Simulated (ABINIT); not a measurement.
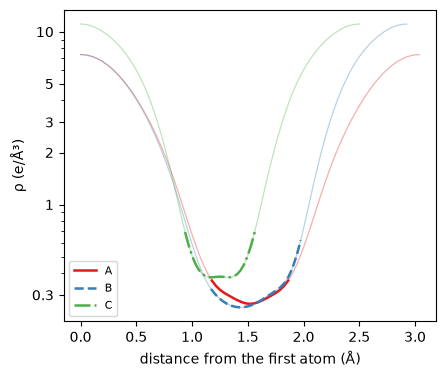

TaGe₂. Valence pseudo-density along straight lines between neighbouring atoms. Thin, pale parts lie inside the atomic spheres.

Space group P6/mmm; a cell that goes back to a database of computed crystals (as listed there, or changed since), not necessarily the ambient phase; a generated structure, not necessarily the stable one; computed pressure about 7 GPa in this cell.

Theory: ABINIT 10.8.3, Kohn-Sham DFT of a periodic cell, PBE, JTH PAW PBE v2.0.

The density is the valence pseudo-density of a PAW calculation; it isn't the true density close to the nuclei.

Question: Which curve belongs to which contact (Ge–Ge, Ta–Ge and Ta–Ta)? The first atom named is at distance zero.

Answer: Curve A: Ta–Ta (3.04 Å): the density is about 0.27 e/Å³ at the midpoint. Curve B: Ta–Ge (2.93 Å): ρ is about 0.25 e/Å³ halfway. Curve C: Ge–Ge (2.50 Å): ρ at the midpoint is about 0.38 e/Å³.

The PBE single point behind this (3 atoms in its input) took 83 s on one thread of Arm Neoverse V1. Launch command: `abinit run.abi > log 2>&1`. The host was shared with other jobs.
